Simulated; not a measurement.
System: CsCl-type NaF, space group Pm-3m, 2 atoms in the cell, relaxed with r2SCAN; cubic a = 2.793 Å. Starting point: PBE, built-in PAW set, no spin polarisation, no spin-orbit coupling, 6×6×6 k mesh, 420 eV cutoff, fixed occupations. Many-body step: G0W0 with empty bands 161, screening cutoff 220 eV and frequency treatment contour deformation.

In PBE the smallest gap over these k points is 6.13 eV, with direct gaps of 6.47 eV at Γ, 11.09 eV at X and 12.01 eV at M.

Question: What does G0W0 give?

Answer: Over the k points that were corrected, the smallest gap goes from 6.13 eV in PBE (M to Γ) to 10.35 eV in G0W0 (M to Γ), a change of +4.22 eV (+69 %). Counted from the valence top, the lowest empty level moves by +4.22 eV at Γ, +4.48 eV at X and +4.26 eV at M; over the 15 points that were corrected the shifts run from +4.22 to +4.71 eV: a spread of 0.49 eV on a mean of 4.45 eV, so one scissor shift describes this level only roughly. The top filled level also moves against the valence top, by −0.25 eV at R. Down to 1.9 eV under the top, the filled levels drop by about 0.15 eV more for each eV of depth, so the valence band is stretched by about 15 %.

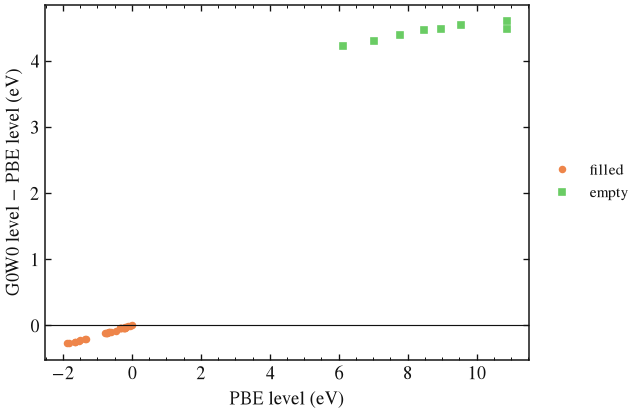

Change of each level from PBE to G0W0 against its PBE energy, both sets counted from their own valence top.

| k point | PBE direct gap (eV) | G0W0 direct gap (eV) |
| --- | --- | --- |
| Γ | 6.47 | 10.72 |
| X | 11.09 | 15.60 |
| M | 12.01 | 16.27 |

The usual form of NaF is rocksalt. Bands, cutoffs and mesh are finite, so these values aren't at the basis limit.

Time and hardware: the run behind this (2 atoms in its input) took 3.6 min on 2 threads of Intel Xeon at 2.5 GHz (Skylake/Cascade Lake), with a peak memory of 0.42 GiB. Launch command: `dft run input.yaml --threads 2 --pin off --max-ram 2211MiB --backend cpu --events-out ev --progress --plain --runs-dir out`. The host was shared with other jobs. The program was a development build.
